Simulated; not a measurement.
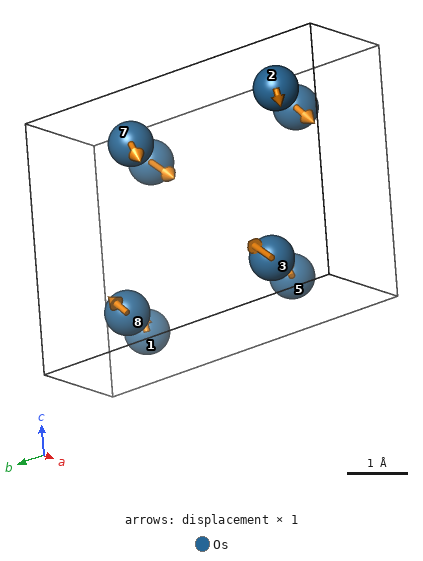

A relaxation of a crystal of Os (built on the O_12 type) (coarse preliminary run). The starting structure is drawn; orange arrows show the displacements (the part carried along by the change of the cell is left out), at their true length.

The picture is a ball-and-stick view of the cell of the calculation, seen from a free direction.

Case: O type (C2/m, No. 12).

Level of theory: DFT PBE, scalar-relativistic, plane waves, PAW. Set-up: plane-wave cutoff 420 eV; k-point mesh 4 × 4 × 4; occupations gaussian; smearing width 0.1 eV; no spin polarisation; cell and atoms relaxed; force threshold 0.04 eV/Å; at most 70 steps.

Q: What did the optimiser do to the structure, and how much energy did it gain?

A: The largest moves relative to the cell, 0.86 Å, are those of Os atoms. The volume changes by −9.3 %, with a = b 5.807 → 5.510 Å (−5.1 %), c 4.416 → 4.344 Å (−1.6 %), α 111.2° → 90.0°, β 111.2° → 90.0°, γ 70.5° → 60.0°. Near-neighbour distances that change, for instance: Os–Os 1.433 → 2.692 Å, Os–Os 3.578 → 2.753 Å, Os–Os 3.494 → 2.692 Å, Os–Os 3.438 → 2.754 Å. New near contacts form: Os–Os (3.44 → 2.75 Å), Os–Os (3.49 → 2.69 Å), Os–Os (3.58 → 2.75 Å). Among the angles between lasting bonds that change: Os–Os–Os 89.7° → 120.8°, Os–Os–Os 89.7° → 59.2°, Os–Os–Os 90.5° → 120.8°. The space group (tolerance 0.01 Å) goes from C2/m (No. 12) to P6_3/mmc (No. 194). After 14 accepted moves (16 points after the start) the energy has fallen by 20971 meV per atom. The largest force component goes from 200 to 0.0052 eV/Å. Pressure: 503.37 GPa at the start and −0.11 GPa at the end. At 2 points the geometry stayed and the basis and grid were re-selected for the new cell (energy shift of 81.1 meV per atom at most each time). The run took of the order of 2.5 core-minutes on a shared host.
